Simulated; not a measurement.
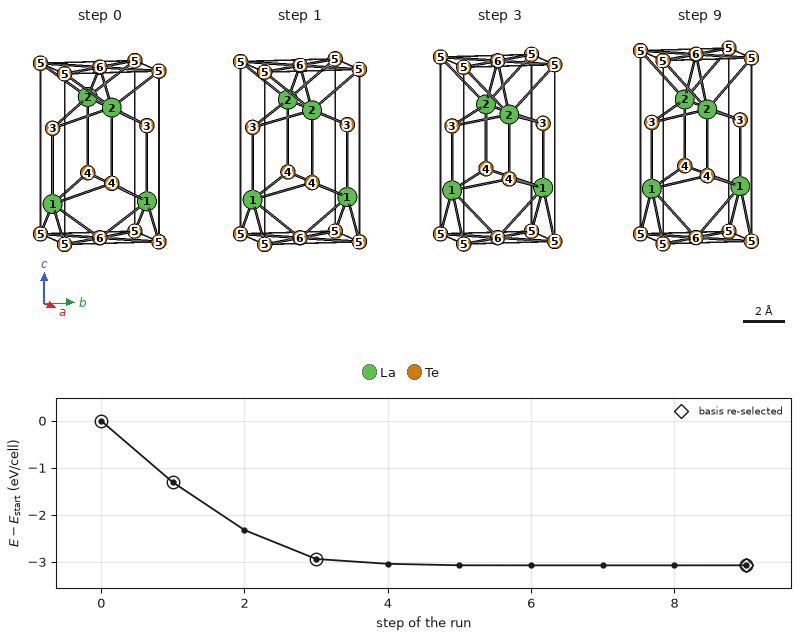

Frames of a relaxation of crystalline LaTe2 (built on the UAs2 type), marked on the history of the run. Style: ball-and-stick. Shown: the cell of the calculation, slightly off an axis.

All numbers below come from DFT PBEsol, scalar-relativistic, plane waves, PAW. Settings: plane-wave cutoff 420 eV; k-point mesh 6 × 6 × 4; occupations gaussian; smearing width 0.05 eV; no spin polarisation; cell and atoms relaxed; force threshold 0.01 eV/Å; at most 60 steps.

Describe the path.

Answer. The energy falls by 3.070 eV per cell of the calculation in 8 accepted moves (9 points after the start). Largest force component: 3.8 eV/Å at the start, 0.00022 eV/Å at the end. The pressure goes from 3.88 to 0.00 GPa. The SCF was repeated once at an unchanged geometry on a basis and grid sized afresh for the cell, which shifted the energy by 0.8 meV per cell of the calculation at most. The largest moves relative to the cell, 0.62 Å, are those of La1 and La2. La2 goes along −c. By element the largest moves are La 0.62 Å, Te 0.13 Å. The drawn cell changes as follows: a = b 4.802 → 4.499 Å (−6.3 %), c 8.467 → 9.093 Å (+7.4 %); the volume changes by −5.7 %. Near-neighbour distances that change, for instance: La1–Te3 3.758 → 3.288 Å, La1–Te5 2.967 → 3.354 Å, La1–Te4 3.610 → 3.288 Å, Te5–Te6 3.396 → 3.182 Å. Among the angles between lasting bonds that change: La1–Te4–La1 140.4° → 150.8°, La1–Te4–La2 109.8° → 104.6°, La1–Te4–La1 83.4° → 86.3°. The space group stays P4/nmm (No. 129). Energy changes below include the shifts from bases selected anew. From step 0 to 1: La atoms move most (0.20 Å), volume +1.9 %, energy −1.306 eV per cell of the calculation. From step 1 to 3: La atoms move most (0.40 Å), volume −5.4 %, energy −1.630 eV per cell of the calculation. From step 3 to 9: Te atoms move most (0.04 Å), volume −2.2 %, energy −0.134 eV per cell of the calculation.

| step | E − E(0), meV/atom | largest force component, eV/Å | pressure, GPa | volume, Å³/atom | note |
| --- | --- | --- | --- | --- | --- |
| 0 | 0.00 | 3.8047 | 3.88 | 32.545 |  |
| 1 | -217.64 | 2.6526 | -0.62 | 33.157 |  |
| 2 | -386.77 | 1.4805 | -2.38 | 32.689 |  |
| 3 | -489.28 | 0.0575 | -1.25 | 31.369 |  |
| 4 | -506.44 | 0.2490 | -0.82 | 31.157 |  |
| 5 | -511.58 | 0.0671 | -0.18 | 30.777 |  |
| 6 | -511.80 | 0.0171 | -0.08 | 30.724 |  |
| 7 | -511.83 | 0.0070 | 0.04 | 30.662 |  |
| 8 | -511.83 | 0.0002 | 0.00 | 30.680 |  |
| 9 | -511.69 | 0.0002 | 0.00 | 30.680 | same geometry, new basis |

Cost: the PBEsol cell relaxation behind this (6 atoms in its input) took 43 s on 4 threads of Intel Xeon 6975P-C (Granite Rapids), with a peak memory of 0.76 GiB. Command: `dft run input.yaml --threads 4 --pin off --max-ram 8192MiB --backend cpu --events-out ev --progress --plain --runs-dir out`. The host was shared with other jobs. The program was a development build.
